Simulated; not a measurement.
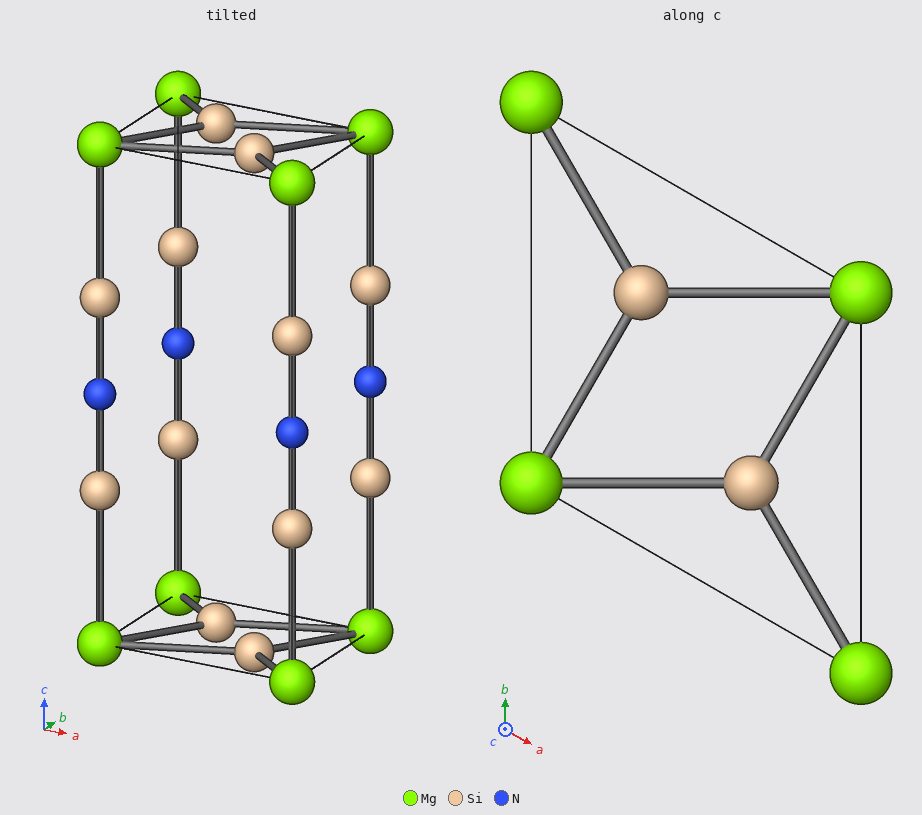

Figure: ball-and-stick view slightly off an axis and along the c axis. One conventional unit cell is framed, with atoms on its boundary repeated. Cell: a = 4.64 Å, b = 4.64 Å, c = 8.47 Å, α = 90.00°, β = 90.00°, γ = 120.00°.

The initial geometry was a random cell made by a generator, so it need not be a real form of the compound. Earlier steps of the study may have refined or changed the cell and positions. The program was used for an electronic-structure calculation on it.

Caption:

Answer. Chemical formula MgSi$_{4}$N. The structure has P6/mmm (No. 191) symmetry and a primitive hexagonal lattice. It has 6 atoms to the cell (1 Mg, 4 Si, 1 N). The coordination shell of Mg holds eight Si at about 2.6 to 2.7 Å. N is surrounded by two Si in a linear arrangement at about 1.6 Å. Si takes two kinds of site: 2e with one Mg and one N in a nearly linear arrangement (about 2.6 Å to Mg, 1.6 Å to N); 2c with three Mg in a trigonal planar arrangement at about 2.7 Å. The bonds build a three-dimensional framework.

The numbers come from DFT PBE, scalar-relativistic, plane waves, PAW, using an energy cutoff of 420 eV, k-grid 12×12×6, Gaussian smearing of 0.1 eV, no spin polarisation.

How large a gap does the method give, if there is one?

Answer. No gap: in this calculation bands cross the Fermi level.

List the Bader charges.

Answer. Mg +1.53 e; Si -0.61 to +0.91 e; N -2.11 e.

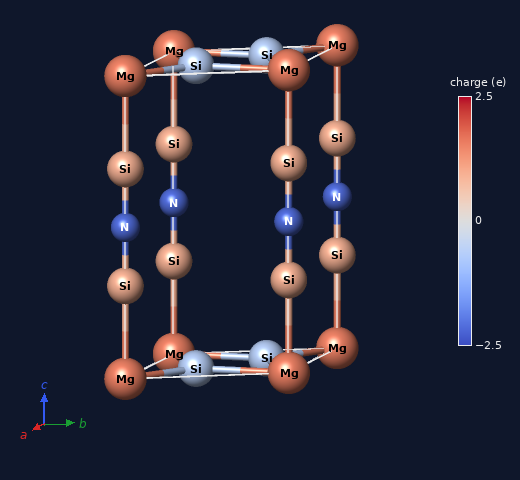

The atoms coloured by those charges. The run's cell of 6 atoms is drawn.

Can this geometry be taken as optimised?

Answer. Yes. All forces vanish to within 0.01 eV/Å. The pressure is 0.0 GPa, close to zero.

Time and hardware: the PBE single point behind this (6 atoms in its input) took 98 s of wall time on one thread of Arm Neoverse V2, with a peak memory of 0.66 GiB. The command was `dft run input.yaml --threads 1 --pin off --max-ram 2560MiB --backend cpu --events-out ev --progress --plain --runs-dir out`. The host was shared, and the program was a development build.
